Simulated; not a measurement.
System: wurtzite AlP, space group P6_3mc, 4 atoms in the cell, relaxed with r2SCAN; unstrained, a = 3.867 Å, c = 6.352 Å (hexagonal axes). The cell is strained along x with the other two lengths held, and the atoms are relaxed again with r2SCAN. Points keep the names of the unstrained cell; those that the strain makes unlike carry their reduced coordinates. Level of theory: r2SCAN, built-in PAW set, no spin polarisation, no spin-orbit coupling, 12×12×4 k mesh, 500 eV cutoff, fixed occupations.

At 0 % the lowest conduction levels at the points plotted lie 2.30 eV (M (½ ½ 0)/(½ 0 0)), 2.30 eV (M (0 ½ 0)), 2.70 eV (L (½ ½ ½)/(½ 0 ½)) and 2.91 eV (Γ) above the valence top at Γ.

### How does each level move from −4.99 % to +1.5 %?

M (½ ½ 0)/(½ 0 0) rises by 0.39 eV, M (0 ½ 0) falls by 0.37 eV, L (½ ½ ½)/(½ 0 ½) rises by 0.40 eV and Γ falls by 0.20 eV. Unstrained, the M points are equivalent. At −4.99 % the lowest conduction level is 1.91 eV at M (½ ½ 0)/(½ 0 0) and 2.51 eV at M (0 ½ 0) above the valence top, a splitting of 0.60 eV, or 120 meV for each 1 % of strain on average.

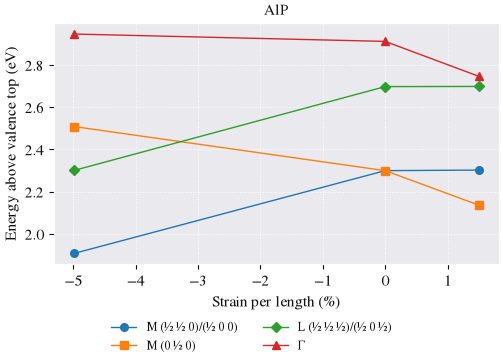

Lowest conduction level at each named k point, counted from the valence-band top at Γ.

| strain | M (½ ½ 0)/(½ 0 0) (eV) | M (0 ½ 0) (eV) | L (½ ½ ½)/(½ 0 ½) (eV) | Γ (eV) |
| --- | --- | --- | --- | --- |
| −4.99 % | 1.91 | 2.51 | 2.30 | 2.95 |
| 0 % | 2.30 | 2.30 | 2.70 | 2.91 |
| +1.5 % | 2.30 | 2.14 | 2.70 | 2.75 |

The strain splits the twofold valence top at Γ, and levels count from its highest part. The PAW data sets were made with another functional. LDA, GGA and most meta-GGA functionals understate gaps. The usual form of AlP is zincblende.

Timing: 3 timed runs behind this (r2SCAN single point; inputs of 4 atoms) needed 6.7 to 13 s of wall time each, on 4 threads of Intel Xeon at 2.7 GHz (where recorded). Launch command of the longest: `dft run input.yaml --threads 4 --pin off --max-ram 4608MiB --backend cpu --events-out ev --progress --plain --runs-dir out`. Some hosts were shared with other jobs. The program was a development build.
